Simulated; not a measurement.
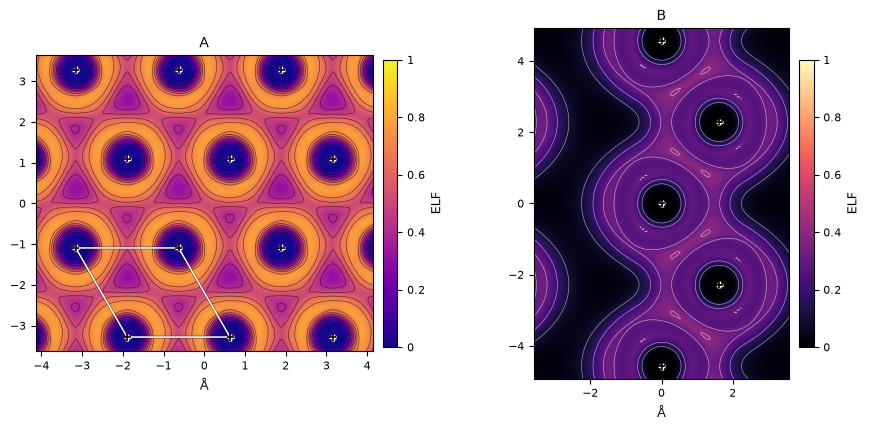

The ELF of 2 systems, each on a plane through atoms (crosses mark nuclei in the plane).

Method: DFT, LDA (PW92), plane waves (420 eV) with PAW, scalar-relativistic.

System 1: In, the (110) plane of the conventional cell. Space group Fd-3m; set up as In, diamond; a generated structure, not necessarily the stable one; a base cell at its own volume.

System 2: P, the (001) plane of the conventional cell. Space group P6₃/mmc; set up as P, dhcp; a generated structure, not necessarily the stable one; changed on purpose from its base cell (volume × 0.92); computed pressure about 10 GPa in this cell.

```
P
1.0
     2.52677    0.00000    0.00000
    -1.26338    2.18824    0.00000
     0.00000    0.00000    9.32220
P
4
Cartesian
  0.0000 0.0000 0.0000
  0.0000 0.0000 4.6611
  0.0000 1.4588 2.3306
  1.2634 0.7294 6.9917
```

Question: Match each panel to its system.

Answer: Panel A is system 2, P: the plane holds P. P–P (2.53 Å): the ELF peaks at about 0.80 in the valence shell of P, 0.8 Å from its nucleus, and drops to about 0.50 between the two atoms. Panel B is system 1, In: the plane holds In. In–In (2.80 Å): the ELF is about 0.40 at the midpoint.

Cost: of two timed runs behind this (inputs of 2 to 4 atoms), the shorter needed 1.7 s of wall time and the longer 4.4 s, on 2 threads (processor not recorded). The program was a development build.
